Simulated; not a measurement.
# Band-structure calculation, with input and output: Mg₂Ge (part 2 of 2)

Mg₂Ge (Fm-3m, 3 atoms in the cell); DFT, HSE06, plane waves, PAW, no spin polarisation; cutoff 420 eV, 6×6×6 k-mesh, fixed occupations. The structure was built on a prototype by a generator. The geometry comes from this level: r2SCAN (a point of a series of strains). It belongs to a series of runs on one base structure; here: hydrostatic strain +1.0%.

Geometry of the input (Å; fractional positions):
```
0.0000  3.2149  3.2149
3.2149  0.0000  3.2149
3.2149  3.2149  0.0000
Ge 0.0000  0.0000  0.0000
Mg 0.2500  0.2500  0.2500
Mg 0.7500  0.7500  0.7500
```

Output, continued
```
--- Stress (GPa, compression-positive) ---
       -1.214726      -0.000000      -0.000000
       -0.000000      -1.214726       0.000000
        0.000000       0.000000      -1.214726
  P = ⅓ Tr σ = -1.2147 GPa (-12.147 kbar)
--- Band table (eV; the first three rows and the last of 16) ---
  k-point 0: bands = ["-74.9989", "-74.9962", "-39.8926", "-39.8926", "-39.8926", "-39.8805", "-39.8805", "-39.8805", "-20.3165", "-20.3165", "-20.3165", "-20.3035", "-20.3035", "-4.2928", "6.4420", "6.4420", "6.4420", "8.0062", "9.7787", "9.7787", "9.7787"]
  k-point 1: bands = ["-74.9987", "-74.9963", "-39.8920", "-39.8919", "-39.8919", "-39.8815", "-39.8814", "-39.8814", "-20.3165", "-20.3163", "-20.3163", "-20.3035", "-20.3035", "-4.0390", "4.4284", "6.1738", "6.1738", "8.5637", "10.2095", "10.2095", "10.7751"]
  k-point 2: bands = ["-74.9982", "-74.9968", "-39.8902", "-39.8897", "-39.8897", "-39.8841", "-39.8837", "-39.8837", "-20.3165", "-20.3159", "-20.3159", "-20.3034", "-20.3034", "-3.3848", "2.1777", "5.7909", "5.7909", "8.1184", "10.0119", "10.0119", "12.1705"]
  k-point 15: bands = ["-74.9977", "-74.9973", "-39.8962", "-39.8952", "-39.8908", "-39.8831", "-39.8789", "-39.8782", "-20.3169", "-20.3155", "-20.3148", "-20.3038", "-20.3028", "-2.3665", "1.9265", "3.1351", "3.6878", "8.6194", "9.2392", "12.1088", "12.5834"]
```

File rho_z.tsv
```
# z_ang	rho[e/angstrom^3]
# format = dft-planar-average/11
# lattice	0.000000000	3.214932250	3.214932250
# lattice	3.214932250	0.000000000	3.214932250
# lattice	3.214932250	3.214932250	0.000000000
# sites	3
# site	32	0.000000000	0.000000000	0.000000000
# site	12	1.607466125	1.607466125	1.607466125
# site	12	4.822398375	4.822398375	4.822398375
0.000000	1.126228e0
0.142081	1.003129e0
0.284163	7.356667e-1
0.426244	5.092788e-1
0.568325	4.267089e-1
0.710406	4.896969e-1
0.852488	6.406230e-1
0.994569	7.872491e-1
1.136650	8.380343e-1
1.278731	7.516104e-1
1.420813	5.633933e-1
1.562894	3.567265e-1
1.704975	2.019902e-1
1.847057	1.190738e-1
1.989138	8.649182e-2
2.131219	7.606332e-2
2.273300	7.361027e-2
2.415382	7.606332e-2
2.557463	8.649182e-2
2.699544	1.190738e-1
2.841625	2.019902e-1
2.983707	3.567265e-1
3.125788	5.633933e-1
3.267869	7.516104e-1
3.409951	8.380343e-1
3.552032	7.872491e-1
3.694113	6.406230e-1
3.836194	4.896969e-1
3.978276	4.267089e-1
4.120357	5.092788e-1
4.262438	7.356667e-1
4.404520	1.003129e0
```

File v_z.tsv
```
# z_ang	v_es[eV]	v_tot[eV]
# format = dft-planar-average/11
# xc	hse06
# density_cutoff_ev	1680
# datasets	Ge=:simpson_from_first_knot:soft:fock:shift=0	Mg=:simpson_from_first_knot:soft:fock:shift=0
# lattice	0.000000000	3.214932250	3.214932250
# lattice	3.214932250	0.000000000	3.214932250
# lattice	3.214932250	3.214932250	0.000000000
# sites	3
# site	32	0.000000000	0.000000000	0.000000000
# site	12	1.607466125	1.607466125	1.607466125
# site	12	4.822398375	4.822398375	4.822398375
0.000000	7.966837e-1	-7.396639e0
0.142081	8.329820e-1	-7.363373e0
0.284163	8.820099e-1	-7.304379e0
0.426244	8.404145e-1	-7.302055e0
0.568325	6.784399e-1	-7.383613e0
0.710406	4.861411e-1	-7.452093e0
0.852488	4.277256e-1	-7.358372e0
0.994569	6.190028e-1	-7.002758e0
1.136650	1.063098e0	-6.355760e0
1.278731	1.736065e0	-5.446688e0
1.420813	2.647313e0	-4.285037e0
1.562894	3.722665e0	-2.934273e0
1.704975	4.792548e0	-1.597391e0
1.847057	5.682532e0	-4.634216e-1
1.989138	6.282667e0	3.346143e-1
2.131219	6.588211e0	6.954713e-1
2.273300	6.673301e0	7.596953e-1
2.415382	6.588211e0	6.954713e-1
2.557463	6.282667e0	3.346143e-1
2.699544	5.682532e0	-4.634216e-1
2.841625	4.792548e0	-1.597391e0
2.983707	3.722665e0	-2.934273e0
3.125788	2.647313e0	-4.285037e0
3.267869	1.736065e0	-5.446688e0
3.409951	1.063098e0	-6.355760e0
3.552032	6.190028e-1	-7.002758e0
3.694113	4.277256e-1	-7.358372e0
3.836194	4.861411e-1	-7.452093e0
3.978276	6.784399e-1	-7.383613e0
4.120357	8.404145e-1	-7.302055e0
4.262438	8.820099e-1	-7.304379e0
4.404520	8.329820e-1	-7.363373e0
```

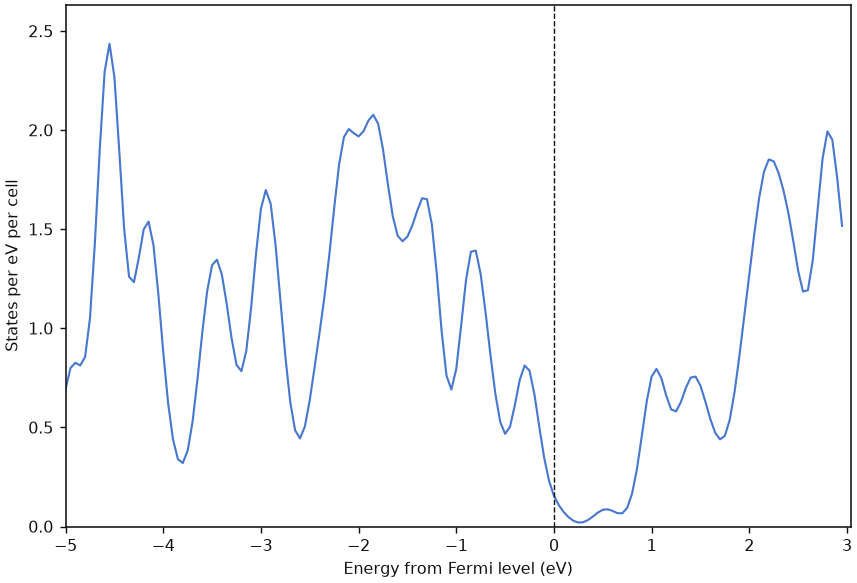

Figure 1. Density of states (the curve is built from the levels of the k mesh with Gaussians 0.3 eV wide, which also blur the band edges), with energies from the Fermi level. Small ripples come from the finite k-point mesh.

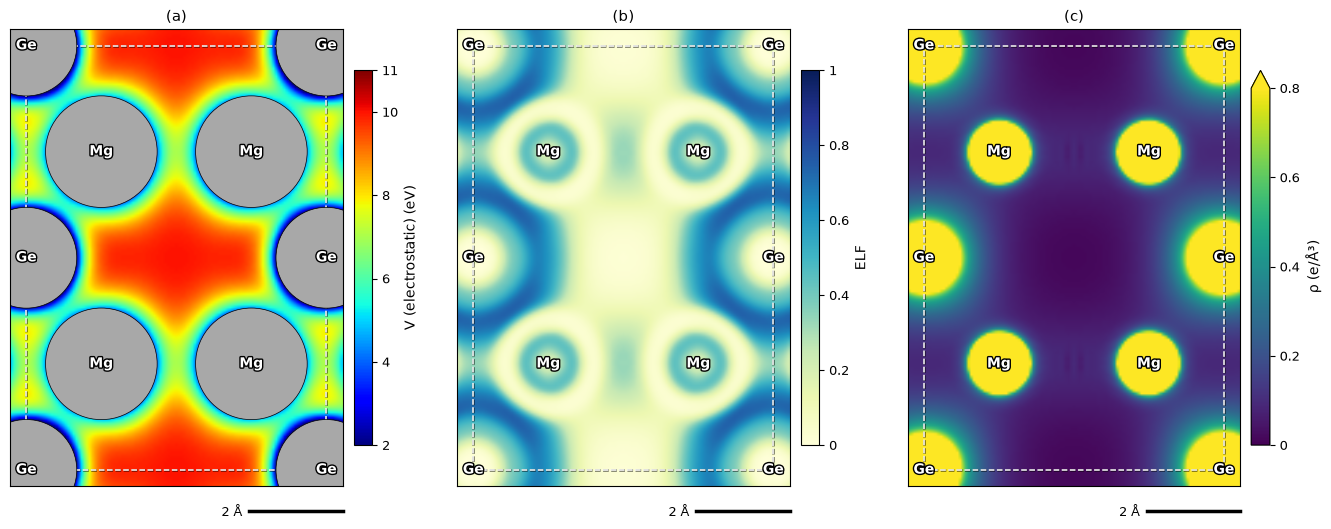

Figure 2. (a) electrostatic potential (local pseudopotential plus Hartree) felt by an electron; (b) ELF; (c) valence pseudo-density on the (110) plane of the conventional cell. Grey discs, where drawn, cover atomic cores. Atoms in the plane: Ge and Mg. Mg–Ge (2.78 Å): ρ is about 0.23 e/Å³ halfway; the ELF is about 0.75 at the midpoint. Away from the nuclei the density in this plane falls to 0.01 e/Å³ at its lowest. Outside the cores the potential energy rises away from the atoms and is highest about 2.8 Å from the nearest atoms; outside the discs it spans about 8 eV, and its zero is arbitrary. The plotted fields are those of the smooth pseudo-waves, so they aren't physical inside the PAW spheres.

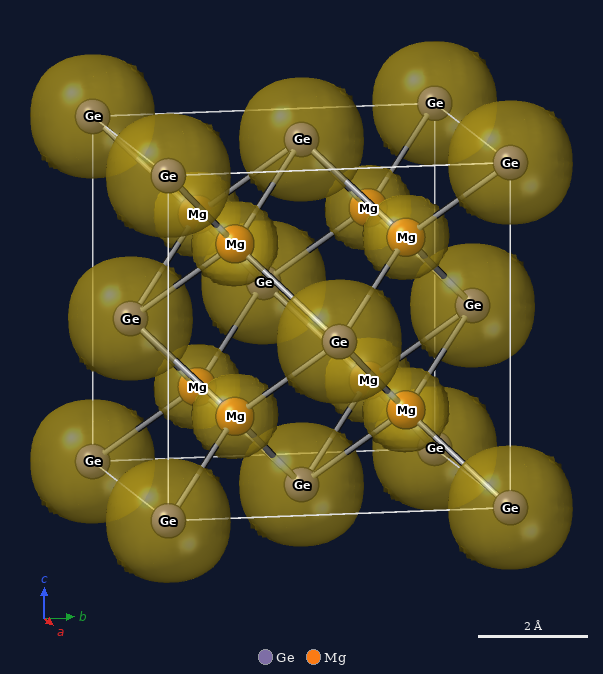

Figure 3. Isosurface of the valence charge density (pseudo) at 0.3 e/Å³ (yellow), seen slightly off an axis. Sticks mark near contacts. The outline is the cell set on symmetry axes. At this value the density breaks into separate islands; it holds about 80 % of the electrons treated as valence (semicore included). It is pinched off along the Mg–Ge (2.78 Å) contacts. On the grid the lowest density along these lines, outside the cores, is 0.17 e/Å³ (Mg–Ge, 2.78 Å).

Key numbers

- outcome: converged
- space group (tolerance 0.01 Å): Fm-3m (225)
- electrons treated: 34
- free energy: −8144.9455 eV
- Fermi energy: 6.442 eV
- gap on the k-point mesh: 0.53 eV
- pressure: −1.21 GPa
- largest force (length of the vector): under 0.001 eV/Å
- hardware: 1 × NVIDIA H100 80GB HBM3, 2 threads of AMD EPYC (Zen 3), 144 GiB of memory available, shared host
- wall time: 22 s (CPU time 35 s)
- peak memory: 2.5 GiB

Remarks

Warnings of the run: the exchange loop's threshold is looser than advised for the stress; the SCF threshold is looser than advised for the printed stress.
